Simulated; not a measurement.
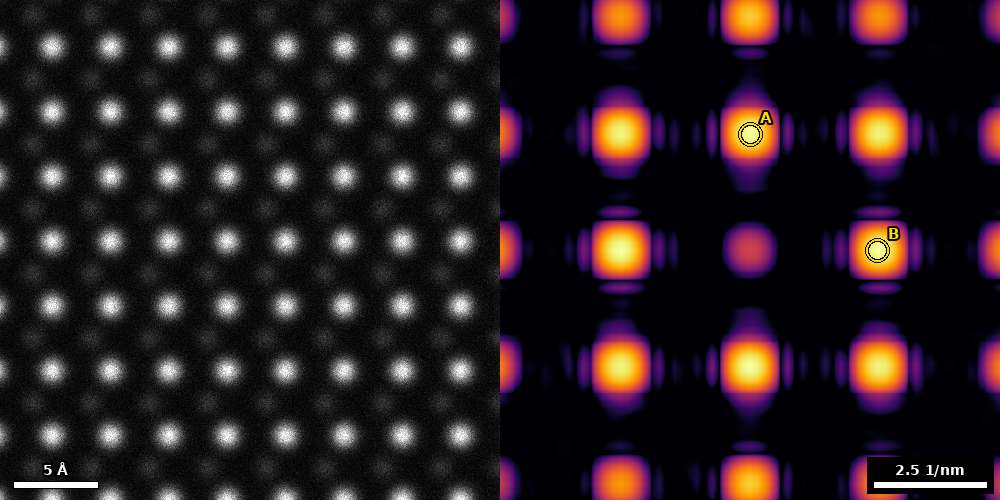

Dark-field STEM-like image of ThAs (P-6m2, No. 187) along [100]. Simulation: incoherent imaging, intensity Z^1.8 per atom, probe width 1.11 Å, thin sample. The probe carries 25 % of its weight in a tail 2.5 times as wide. Shot noise was added. Structure used: the input geometry of an electronic-structure calculation (not necessarily at equilibrium); the starting structure was generated, so it need not be a known form of this composition.

The right panel is the modulus of the image's Fourier transform on a logarithmic scale.

a = 4.043 Å, b = 4.043 Å, c = 3.884 Å, α = 90.00°, β = 90.00°, γ = 120.00°

Index the marked spots and give their plane spacings (the zone axis points at the viewer; indices equivalent by symmetry, or all signs reversed, are as good).

A: (0 0 -1), d = 3.88 Å; B: (0 -1 0), d = 3.50 Å. A and B enclose 90°, and every spot obeys the zone law hu + kv + lw = 0 for [100].
